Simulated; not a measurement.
```
CELL_PARAMETERS angstrom
3.12480 0.00000 0.00000
-1.56240 2.70616 0.00000
0.00000 0.00000 9.74935
ATOMIC_POSITIONS crystal
Ru 0.33333 0.66667 0.00000
F 0.00000 0.00000 0.57267
F 0.00000 0.00000 0.42733
F 0.00000 0.00000 0.86045
F 0.00000 0.00000 0.13955
```

Space group P-6m2; a structure generated by program, which may or may not match a known phase; spin-polarised.

Method: DFT PBE, scalar-relativistic, plane waves, PAW.

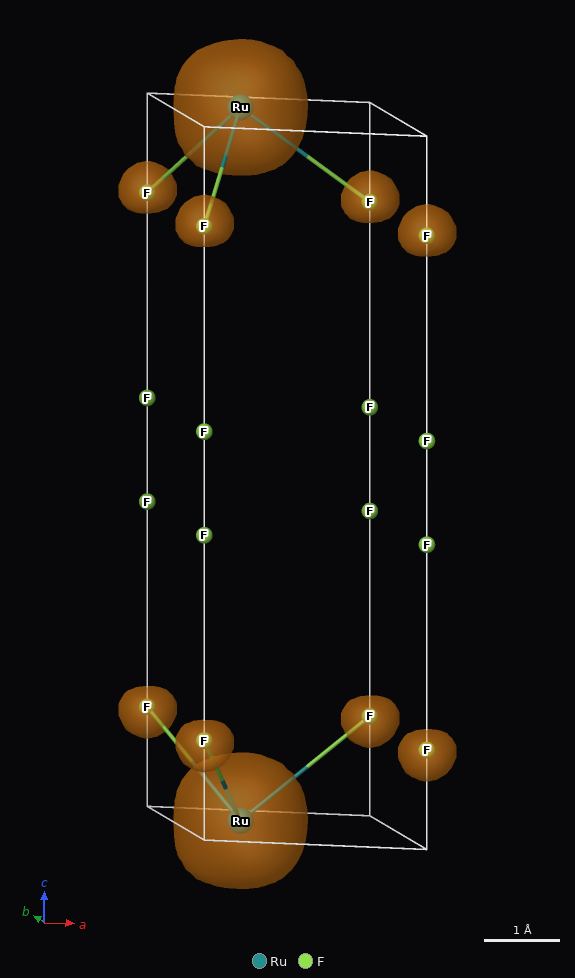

RuF4. Isosurface of the magnetisation density (up minus down) at +0.3 e/Å³ (orange), seen slightly off an axis. Sticks mark near contacts.

Core electrons are frozen (PAW), and the valence fields are smoothed inside the atomic spheres.

**Describe the spin distribution.**

The largest spin moments sit on Ru: +2.9 μB in one cell of 5 atoms, with smaller moments on other sites: F (up to +0.26 μB): parallel main moments, as the calculation's own cell holds one site of this kind. The cell of the calculation (5 atoms) carries 4.0 μB of net spin moment.

Time and hardware: the PBE cell relaxation behind this (5 atoms in its input) needed 4.1 min (wall time) on one thread of Arm Neoverse V2, with a peak memory of 0.47 GiB. The host was shared, so the time is rough. The program was a development build.
